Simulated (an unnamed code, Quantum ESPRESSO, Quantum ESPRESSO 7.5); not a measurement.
# Ag chain with one P atom in line: ballistic transmission

Wanted: the transmission near the Fermi level and the conductance of this junction: Ag chain with one P atom in line.

Main program and level: Quantum ESPRESSO 7.5; plane-wave DFT, PBE, GBRV ultrasoft pseudopotentials (cross-check by the unnamed code with PAW datasets).

## Step 1: Set-up

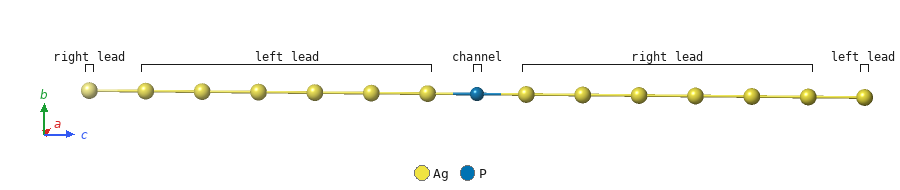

The starting structure, seen from the side, with the c axis across the page (silver yellow, phosphorus blue). Some periodic images of atoms are drawn too.

The cell holds 13 atoms: 12 Ag and 1 P. Its edges and angles: a = 7.500 Å, b = 7.500 Å, c = 33.913 Å, α = 90.0°, β = 90.0°, γ = 90.0°. Regions: left lead, 6 atoms (6 Ag); channel, 1 atom (1 P); right lead, 6 atoms (6 Ag). Vacuum lies along a and b. The structure is stacked along c, and the current runs across the ab planes.

## Step 2: Self-consistent run

One periodic cell holds a stretch of lead, the junction and more lead; the atoms stay as built.

Input file scf.in:

```
&control
  prefix = 'scf'
  outdir = './out'
  pseudo_dir = './pseudo'
  calculation = 'scf'
  tprnfor = .true.
/
&system
  ibrav = 0
  nat = 13
  ntyp = 2
  ecutwfc = 34
  ecutrho = 170
  occupations = 'smearing'
  smearing = 'mv'
  degauss = 0.01
/
&electrons
  conv_thr = 1e-07
  mixing_beta = 0.25
  electron_maxstep = 120
  mixing_mode = 'local-TF'
/
ATOMIC_SPECIES
  Ag  107.8682  ag_pbe_v1.4.uspp.F.UPF
  P   30.9738  p_pbe_v1.5.uspp.F.UPF
CELL_PARAMETERS angstrom
  7.50000000000000 0.00000000000000 0.00000000000000
  0.00000000000000 7.50000000000000 0.00000000000000
  0.00000000000000 0.00000000000000 33.91320000000000
ATOMIC_POSITIONS crystal
  Ag  0.500000000000 0.500000000000 0.000000000000
  Ag  0.500000000000 0.500000000000 0.078435535426
  Ag  0.500000000000 0.500000000000 0.156871070851
  Ag  0.500000000000 0.500000000000 0.235306606277
  Ag  0.500000000000 0.500000000000 0.313742141703
  Ag  0.500000000000 0.500000000000 0.392177677129
  P   0.500000000000 0.500000000000 0.460782232287
  Ag  0.500000000000 0.500000000000 0.529386787446
  Ag  0.500000000000 0.500000000000 0.607822322871
  Ag  0.500000000000 0.500000000000 0.686257858297
  Ag  0.500000000000 0.500000000000 0.764693393723
  Ag  0.500000000000 0.500000000000 0.843128929149
  Ag  0.500000000000 0.500000000000 0.921564464574
K_POINTS automatic
  1 1 3 0 0 0
```

Launch:

```sh
OMP_NUM_THREADS=1 mpirun -n 4 pw.x -nk 1 -in scf.in > scf.out
```

The log of the run:

```text
Program PWSCF v.7.5 starts
[citation notice left out]

     Parallel version (MPI & OpenMP), running on       4 processor cores
     Number of MPI processes:                 4
     Threads/MPI process:                     1

     MPI processes distributed on     1 nodes
[...]
Current dimensions of program PWSCF are:
     Max number of different atomic species (ntypx) = 10
     Max number of k-points (npk) =  40000
     Max angular momentum in pseudopotentials (lmaxx) =  4
     Message from routine setup:
     using ibrav=0 with symmetry is DISCOURAGED, use correct ibrav instead

     R & G space division:  proc/nbgrp/npool/nimage =       4
     Subspace diagonalization in iterative solution of the eigenvalue problem:
     a serial algorithm will be used

     Parallelization info
     --------------------
     sticks:   dense  smooth     PW     G-vecs:    dense   smooth      PW
     Min         677     544    138               120445    86200   10966
     Max         678     545    139               120470    86213   10979
     Sum        2709    2177    553               481813   344821   43887

     Using Slab Decomposition

     bravais-lattice index     =            0
     lattice parameter (alat)  =      14.1729  a.u.
     unit-cell volume          =   12873.2410 (a.u.)^3
     number of atoms/cell      =           13
     number of atomic types    =            2
     number of electrons       =       233.00
     number of Kohn-Sham states=          140
     kinetic-energy cutoff     =      34.0000  Ry
     charge density cutoff     =     170.0000  Ry
     scf convergence threshold =      1.0E-07
     mixing beta               =       0.2500
     number of iterations used =            8  local-TF  mixing
     Exchange-correlation=  SLA  PW   PBX  PBC
                           (   1   4   3   4   0   0   0)

     celldm(1)=  14.172946  celldm(2)=   0.000000  celldm(3)=   0.000000
     celldm(4)=   0.000000  celldm(5)=   0.000000  celldm(6)=   0.000000

     crystal axes: (cart. coord. in units of alat)
               a(1) = (   1.000000   0.000000   0.000000 )
               a(2) = (   0.000000   1.000000   0.000000 )
               a(3) = (   0.000000   0.000000   4.521760 )

     reciprocal axes: (cart. coord. in units 2 pi/alat)
               b(1) = (  1.000000  0.000000  0.000000 )
               b(2) = (  0.000000  1.000000  0.000000 )
               b(3) = (  0.000000  0.000000  0.221153 )

     PseudoPot. # 1 for Ag read from file:
     ./pseudo/ag_pbe_v1.4.uspp.F.UPF
     Pseudo is Ultrasoft + core correction, Zval = 19.0
     Generated by new atomic code, or converted to UPF format
     Using radial grid of  887 points,  6 beta functions with:
                l(1) =   0
                l(2) =   0
                l(3) =   1
                l(4) =   1
                l(5) =   2
                l(6) =   2
     Q(r) pseudized with  6 coefficients,  rinner =    1.300   1.300   1.300
                                                       1.300   1.300

     PseudoPot. # 2 for P  read from file:
     ./pseudo/p_pbe_v1.5.uspp.F.UPF
     Pseudo is Ultrasoft + core correction, Zval =  5.0
     Generated by new atomic code, or converted to UPF format
     Using radial grid of  903 points,  6 beta functions with:
                l(1) =   0
                l(2) =   0
                l(3) =   1
                l(4) =   1
                l(5) =   2
                l(6) =   2
     Q(r) pseudized with  8 coefficients,  rinner =    1.300   1.300   1.300
                                                       1.300   1.300

     atomic species   valence    mass     pseudopotential
     Ag               19.00   107.86820     Ag( 1.00)
     P                 5.00    30.97380     P ( 1.00)

      8 Sym. Ops. (no inversion) found

   Cartesian axes

     site n.     atom                  positions (alat units)
         1        Ag     tau(   1) = (   0.5000000   0.5000000   0.0000000  )
         2        Ag     tau(   2) = (   0.5000000   0.5000000   0.3546667  )
         3        Ag     tau(   3) = (   0.5000000   0.5000000   0.7093333  )
         4        Ag     tau(   4) = (   0.5000000   0.5000000   1.0640000  )
         5        Ag     tau(   5) = (   0.5000000   0.5000000   1.4186667  )
         6        Ag     tau(   6) = (   0.5000000   0.5000000   1.7733333  )
         7        P      tau(   7) = (   0.5000000   0.5000000   2.0835467  )
         8        Ag     tau(   8) = (   0.5000000   0.5000000   2.3937600  )
         9        Ag     tau(   9) = (   0.5000000   0.5000000   2.7484267  )
        10        Ag     tau(  10) = (   0.5000000   0.5000000   3.1030933  )
        11        Ag     tau(  11) = (   0.5000000   0.5000000   3.4577600  )
        12        Ag     tau(  12) = (   0.5000000   0.5000000   3.8124267  )
        13        Ag     tau(  13) = (   0.5000000   0.5000000   4.1670933  )

     number of k points=     2  Marzari-Vanderbilt smearing, width (Ry)=  0.0100
                       cart. coord. in units 2pi/alat
        k(    1) = (   0.0000000   0.0000000   0.0000000), wk =   0.6666667
        k(    2) = (   0.0000000   0.0000000   0.0737176), wk =   1.3333333

     Dense  grid:   481813 G-vectors     FFT dimensions: (  60,  60, 270)

     Smooth grid:   344821 G-vectors     FFT dimensions: (  54,  54, 240)

     Estimated max dynamical RAM per process >     585.23 MB

     Estimated total dynamical RAM >       2.29 GB

     Initial potential from superposition of free atoms

     starting charge     226.9993, renormalised to     233.0000

     negative rho (up, down):  1.963E-02 0.000E+00
     Starting wfcs are  160 randomized atomic wfcs

     total cpu time spent up to now is        4.2 secs

     per-process dynamical memory:   162.6 Mb

     Self-consistent Calculation

     iteration #  1     ecut=    34.00 Ry     beta= 0.25
     Davidson diagonalization with overlap
     ethr =  1.00E-02,  avg # of iterations =  6.0

     negative rho (up, down):  3.051E-01 0.000E+00

     total cpu time spent up to now is       15.8 secs

     total energy              =   -3562.81489065 Ry
     estimated scf accuracy    <      30.18478773 Ry

     iteration #  2     ecut=    34.00 Ry     beta= 0.25
[...]
negative rho (up, down):  7.666E-01 0.000E+00

[...]
total energy              =   -3560.69060336 Ry
     estimated scf accuracy    <      11.12995780 Ry

     iteration #  3     ecut=    34.00 Ry     beta= 0.25
[...]
negative rho (up, down):  7.935E-01 0.000E+00

[...]
iteration #  7     ecut=    34.00 Ry     beta= 0.25
[...]
negative rho (up, down):  1.639E-01 0.000E+00

[...]
total energy              =   -3561.60532078 Ry
     estimated scf accuracy    <       0.02044764 Ry

     iteration #  8     ecut=    34.00 Ry     beta= 0.25
[...]
negative rho (up, down):  5.137E-02 0.000E+00

[...]
total energy              =   -3561.60137484 Ry
     estimated scf accuracy    <       0.00680102 Ry

     iteration #  9     ecut=    34.00 Ry     beta= 0.25
[...]
negative rho (up, down):  5.703E-03 0.000E+00

[...]
total energy              =   -3561.60059421 Ry
     estimated scf accuracy    <       0.01382065 Ry

     iteration # 10     ecut=    34.00 Ry     beta= 0.25
[...]
negative rho (up, down):  6.559E-03 0.000E+00

[...]
total energy              =   -3561.60010109 Ry
     estimated scf accuracy    <       0.00386375 Ry

     iteration # 11     ecut=    34.00 Ry     beta= 0.25
[...]
negative rho (up, down):  3.092E-03 0.000E+00

[...]
total energy              =   -3561.60050297 Ry
     estimated scf accuracy    <       0.00051369 Ry

     iteration # 12     ecut=    34.00 Ry     beta= 0.25
[...]
negative rho (up, down):  4.698E-03 0.000E+00

[...]
total energy              =   -3561.60050270 Ry
     estimated scf accuracy    <       0.00033918 Ry

     iteration # 13     ecut=    34.00 Ry     beta= 0.25
[...]
negative rho (up, down):  4.287E-03 0.000E+00

[...]
total energy              =   -3561.60052400 Ry
     estimated scf accuracy    <       0.00016075 Ry

     iteration # 14     ecut=    34.00 Ry     beta= 0.25
[...]
negative rho (up, down):  4.981E-03 0.000E+00

[...]
total energy              =   -3561.60059896 Ry
     estimated scf accuracy    <       0.00002829 Ry

     iteration # 15     ecut=    34.00 Ry     beta= 0.25
[...]
negative rho (up, down):  5.633E-03 0.000E+00

[...]
total energy              =   -3561.60060179 Ry
     estimated scf accuracy    <       0.00001425 Ry

     iteration # 16     ecut=    34.00 Ry     beta= 0.25
[...]
negative rho (up, down):  5.770E-03 0.000E+00

[...]
total energy              =   -3561.60060550 Ry
     estimated scf accuracy    <       0.00000042 Ry

     iteration # 17     ecut=    34.00 Ry     beta= 0.25
[...]
negative rho (up, down):  5.786E-03 0.000E+00

[...]
total energy              =   -3561.60060757 Ry
     estimated scf accuracy    <       0.00000012 Ry

     iteration # 18     ecut=    34.00 Ry     beta= 0.25
[...]
negative rho (up, down):  5.738E-03 0.000E+00

[...]
End of self-consistent calculation

          k = 0.0000 0.0000 0.0000 ( 43143 PWs)   bands (ev):

   -93.8400 -93.8400 -93.1326 -93.1326 -93.0741 -93.0738 -93.0502 -93.0409
   -93.0284 -93.0283 -93.0142 -93.0142 -57.4916 -57.4914 -57.2486 -57.2486
   -57.2486 -57.2486 -56.7677 -56.7660 -56.7370 -56.7060 -56.6494 -56.6201
   -56.6113 -56.5974 -56.5974 -56.5974 -56.5974 -56.5772 -56.5496 -56.5367
   -56.5367 -56.5364 -56.5364 -56.5348 -56.5117 -56.5117 -56.5018 -56.5018
   -56.4740 -56.4740 -56.4740 -56.4740 -56.4736 -56.4736 -56.4736 -56.4736
   -12.1342  -7.8400  -7.2476  -7.0125  -6.9383  -6.6260  -6.6260  -6.4682
    -6.4682  -6.3641  -6.3502  -6.2403  -6.2403  -6.1395  -6.1395  -6.0188
    -6.0188  -5.9304  -5.9291  -5.9253  -5.9241  -5.8206  -5.8206  -5.7050
    -5.6002  -5.6002  -5.4975  -5.4749  -5.4722  -5.4681  -5.4655  -5.4380
    -5.4355  -5.3950  -5.3928  -5.3393  -5.3393  -5.3179  -5.3160  -5.2507
    -5.2490  -5.2262  -5.2246  -5.2023  -5.2009  -5.1754  -5.1742  -5.1601
    -5.1601  -5.1581  -5.1570  -5.0469  -4.9401  -4.9401  -4.8394  -4.7777
    -4.7777  -4.6511  -4.6511  -4.5864  -4.4579  -4.1019  -3.7418  -3.6307
    -3.5460  -3.2371  -3.0960  -2.6811  -2.6811  -2.5428  -2.3195  -1.4385
    -1.0428   0.0766   0.5979   0.7262   0.7262   0.8171   0.8171   1.1378
     1.1378   1.2898   1.2898   1.7082   1.8707   1.8707   1.8951   1.9673
     2.0494   2.0494   2.2265   2.3419

          k = 0.0000 0.0000 0.0737 ( 43059 PWs)   bands (ev):

   -93.8400 -93.8400 -93.1326 -93.1326 -93.0741 -93.0738 -93.0502 -93.0409
   -93.0284 -93.0283 -93.0142 -93.0142 -57.4916 -57.4914 -57.2486 -57.2486
   -57.2486 -57.2486 -56.7677 -56.7660 -56.7370 -56.7060 -56.6494 -56.6201
   -56.6113 -56.5974 -56.5974 -56.5974 -56.5974 -56.5772 -56.5496 -56.5367
   -56.5367 -56.5364 -56.5364 -56.5348 -56.5117 -56.5117 -56.5018 -56.5018
   -56.4740 -56.4740 -56.4740 -56.4740 -56.4736 -56.4736 -56.4736 -56.4736
   -12.1342  -7.8401  -7.2241  -7.1091  -6.7964  -6.6260  -6.6260  -6.5845
    -6.4684  -6.4684  -6.2362  -6.2362  -6.1505  -6.1505  -6.1260  -6.0044
    -6.0044  -5.9304  -5.9291  -5.9253  -5.9241  -5.8502  -5.8348  -5.8348
    -5.5857  -5.5857  -5.4749  -5.4722  -5.4681  -5.4655  -5.4380  -5.4355
    -5.3950  -5.3928  -5.3823  -5.3570  -5.3570  -5.3179  -5.3160  -5.2507
    -5.2490  -5.2261  -5.2246  -5.2023  -5.2009  -5.1754  -5.1742  -5.1581
    -5.1570  -5.1425  -5.1425  -5.1168  -4.9522  -4.9522  -4.8015  -4.7714
    -4.7714  -4.6528  -4.6528  -4.6002  -4.4546  -4.1019  -3.7335  -3.6628
    -3.4912  -3.3266  -2.9748  -2.7078  -2.6811  -2.6811  -2.1279  -1.6580
    -0.8010  -0.1624   0.7106   0.7106   0.7812   0.8640   0.8640   1.0423
     1.0423   1.4185   1.4185   1.6819   1.6994   1.6994   1.8763   2.0053
     2.1437   2.2390   2.2390   2.3854

     the Fermi energy is    -2.6594 ev

!    total energy              =   -3561.60060761 Ry
     estimated scf accuracy    <       0.00000006 Ry
     smearing contrib. (-TS)   =      -0.00783455 Ry
     internal energy E=F+TS    =   -3561.59277306 Ry

     The total energy is F=E-TS. E is the sum of the following terms:
     one-electron contribution =   -5030.31067261 Ry
     hartree contribution      =    2477.02474857 Ry
     xc contribution           =    -352.35880752 Ry
     ewald contribution        =    -655.94804150 Ry

     convergence has been achieved in  18 iterations

     negative rho (up, down):  5.738E-03 0.000E+00

     Forces acting on atoms (cartesian axes, Ry/au):

     atom    1 type  1   force =     0.00000000    0.00000000   -0.00007775
     atom    2 type  1   force =     0.00000000    0.00000000   -0.00003282
     atom    3 type  1   force =     0.00000000    0.00000000   -0.00002299
     atom    4 type  1   force =     0.00000000    0.00000000   -0.00049462
     atom    5 type  1   force =     0.00000000    0.00000000   -0.00099545
     atom    6 type  1   force =     0.00000000    0.00000000    0.00564150
     atom    7 type  2   force =     0.00000000    0.00000000    0.00003722
     atom    8 type  1   force =     0.00000000    0.00000000   -0.00566514
     atom    9 type  1   force =     0.00000000    0.00000000    0.00095054
     atom   10 type  1   force =     0.00000000    0.00000000    0.00037687
     atom   11 type  1   force =     0.00000000    0.00000000    0.00007318
     atom   12 type  1   force =     0.00000000    0.00000000    0.00004706
     atom   13 type  1   force =     0.00000000    0.00000000    0.00016241

     Total force =     0.008139     Total SCF correction =     0.000432

[...]
=------------------------------------------------------------------------------=
   JOB DONE.
=------------------------------------------------------------------------------=
```

Wall time 3.2 min (4 MPI ranks of Arm Neoverse V2, shared host); peak memory 2.3 GiB.

This step gave:

* free energy: -48458.0449 eV
* Fermi energy: -2.659 eV

The program's own clock; routines nest. Time by routine:

| routine | wall time (s) | calls |
| --- | --- | --- |
| PWSCF | 189.4 | 1 |
| electrons | 183 | 1 |
| c_bands | 128.9 | 18 |
| cegterg | 127.2 | 36 |
| h_psi | 69.92 | 205 |
| fftw | 54.71 | 28792 |
| vloc_psi | 48.75 | 205 |
| sum_band | 29.4 | 18 |
| calbec | 15.43 | 249 |
| newd | 13.39 | 19 |
| mix_rho | 10.29 | 18 |
| h_psi:calbec | 10.26 | 205 |
| add_vuspsi | 10.24 | 205 |
| s_psi | 10.21 | 205 |

The run needed 18 iterations to bring the estimated error under 1e-07 Ry; the largest force on any atom, held or free, is 0.15 eV/Å.

[end of part 1 of 4]

[Logs are printed without paths, hosts, clocks, repeated set-up lines and the standing remarks that a program may print on its own settings, such as how far it seeks lower states.]

[Hosts, paths, dates, database ids (printed as entryN), source tags and the programs' standing remarks are cut or masked in the printed files.]

[Maps of the electrostatic potential energy from the unnamed code leave out the sawtooth potential of an applied field or a dipole correction, so their vacuum need not be flat; planar profiles and work functions include it.]
